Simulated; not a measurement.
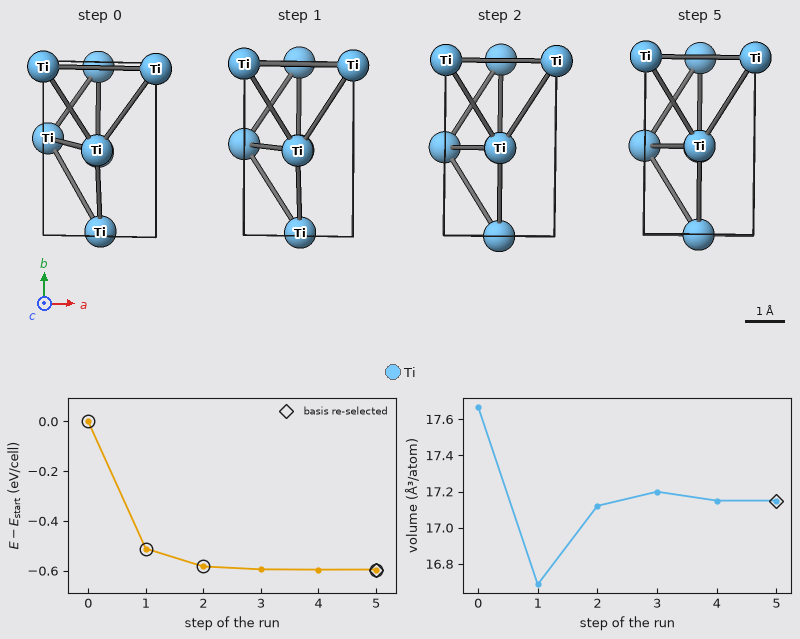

Frames of a relaxation of a crystal of Ti (a generated structure, set up in P1) (coarse preliminary run), marked on the history of the run. A ball-and-stick model of the cell of the calculation, seen along the c axis.

Computed with an electronic-structure code, DFT PBE, scalar-relativistic, plane waves, PAW.

Input
```yaml
crystal:
  lattice:
    - [-0.0301197473, -0.0063685768, 2.9126364917]
    - [4.5016024591, -0.0243247909, -0.0487097583]
    - [-0.0421317737, 8.0869172605, -0.0178388835]
  atoms:
    - { symbol: Ti, position: [0.0425550644, 0.5557720996, 0.5018825488] }
    - { symbol: Ti, position: [-0.0006561768, -0.0326348017, 0.9834312471] }
    - { symbol: Ti, position: [0.4895688393, 0.9722278002, 0.3306865265] }
    - { symbol: Ti, position: [0.4758819268, 0.4929906493, 0.8424886618] }
    - { symbol: Ti, position: [0.4854974791, 0.4843068081, 0.1541359432] }
    - { symbol: Ti, position: [0.5071528672, 1.0273374445, 0.6873750726] }
basis:
  ecutwfc: 420
kpoints:
  mp_grid: { grid: [8, 6, 4] }
hamiltonian:
  xc: pbe
scf:
  occupations: { method: gaussian, width: 0.2 }
  lower_state_search: "off"
output:
  forces: true
  stress: true
  eigenvalues: true
relax:
  adjacent_minimum: "off"
  f_tol: 0.025
  max_steps: 60
  cell: { stress_tol: 0.25 }
```

Launched with:
```bash
dft run input.yaml --threads 1 --pin off --max-ram 2560MiB --backend cpu --events-out ev --progress --plain --runs-dir out
```

**Describe the path.**

The energy falls by 0.595 eV per cell of the calculation in 4 accepted moves (5 points after the start). The largest force component goes from 1.4 to 0.003 eV/Å. The pressure goes from −1.29 to 0.02 GPa. The SCF was repeated once at an unchanged geometry on a basis and grid sized afresh for the cell, which shifted the energy by 0.4 meV per cell of the calculation at most. The largest move relative to the cell is that of Ti1, 0.28 Å along [−2 −3 0]. The drawn cell changes as follows: a 2.913 → 2.834 Å (−2.7 %), b 4.502 → 4.577 Å (+1.7 %), c 8.087 → 7.932 Å (−1.9 %), α 90.6° → 90.0°, β 90.2° → 90.0°, γ 91.2° → 90.0°; the volume changes by −2.9 %. Near-neighbour distances that change, for instance: Ti1–Ti3 3.337 → 2.998 Å, Ti1–Ti3 (another image) 2.664 → 2.999 Å, Ti1–Ti3 (another image) 3.255 → 2.998 Å, Ti3–Ti6 2.893 → 2.643 Å. The space group (tolerance 0.01 Å) goes from P1 (No. 1) to P6/mmm (No. 191). Cost: 4 min on 1 thread of Arm Neoverse V2, on a shared host, peak memory 0.58 GiB. Energy changes below include the shifts from bases selected anew. From step 0 to 1: Ti1 moves most (0.19 Å), volume −5.6 %, energy −0.511 eV per cell of the calculation. From step 1 to 2: Ti6 moves most (0.10 Å), volume +2.6 %, energy −71.7 meV per cell of the calculation. From step 2 to 5: volume +0.2 %, energy −12.3 meV per cell of the calculation.
